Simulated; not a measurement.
Take the following structure.

```
Sr Ti O
1.0
     5.51100    0.00000    0.00000
     0.00000    5.51100    0.00000
     0.00000    0.00000    7.79600
Sr Ti O
4 4 12
Cartesian
  0.0000 2.7555 1.9490
  2.7555 0.0000 1.9490
  2.7555 0.0000 5.8470
  0.0000 2.7555 5.8470
  0.0000 0.0000 0.0000
  2.7555 2.7555 0.0000
  2.7555 2.7555 3.8980
  0.0000 0.0000 3.8980
  0.0000 0.0000 1.9490
  2.7555 2.7555 1.9490
  1.2583 4.0138 0.0000
  1.4972 1.2583 0.0000
  4.2527 1.4972 0.0000
  4.0138 4.2527 0.0000
  2.7555 2.7555 5.8470
  0.0000 0.0000 5.8470
  4.0138 1.2583 3.8980
  4.2527 4.0138 3.8980
  1.4972 4.2527 3.8980
  1.2583 1.4972 3.8980
```

Question: Say what kind of structure these coordinates give.

Answer: The structure is one of SrTiO$_{3}$. It takes space group I4/mcm (No. 140) on a body-centred tetragonal lattice. Content of the cell: 4 Sr, 4 Ti, 12 O (Z = 4). Sr bonds to twelve O in a distorted cuboctahedral arrangement at 2.64 to 2.88 Å. The Ti atoms are each bonded to six O in an octahedral arrangement at 1.95 to 1.96 Å. Each O atom is coordinated by four Sr and two Ti in a distorted octahedral arrangement (2.64 to 2.88 Å to Sr, 1.95 to 1.96 Å to Ti). The bonds build a three-dimensional framework.

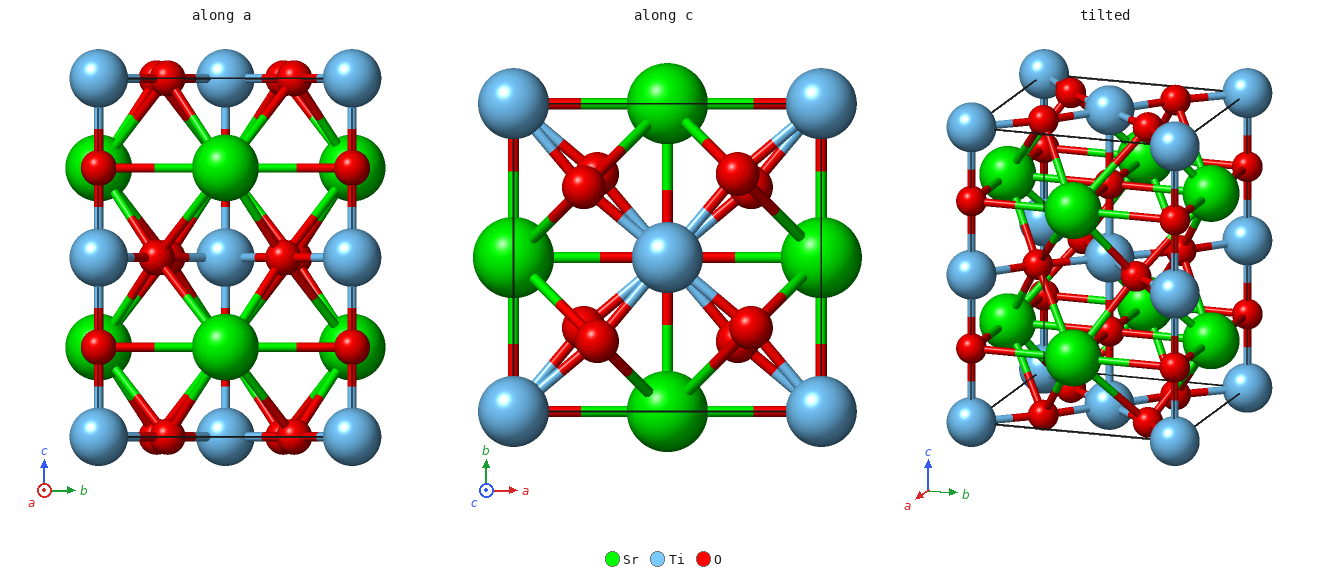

Crystal structure, ball-and-stick style, seen along the a axis, along the c axis and slightly off an axis. Lines trace the edges of the conventional unit cell.

Origin of the cell: a structure as deposited in the Crystallography Open Database. Earlier steps of the study may have refined or changed the cell and positions. A calculation with the program used it as input.

Run time: the run behind this (10 atoms in its input) took 6.6 s of wall time on 4 threads of Intel Xeon 6975P-C (Granite Rapids), with a peak memory of 1.1 GiB. Launch command: `dft run input.yaml --threads 4 --pin off --max-ram 8192MiB --backend cpu --events-out ev --progress --plain --runs-dir out`. The host was shared with other jobs. The program was a development build.
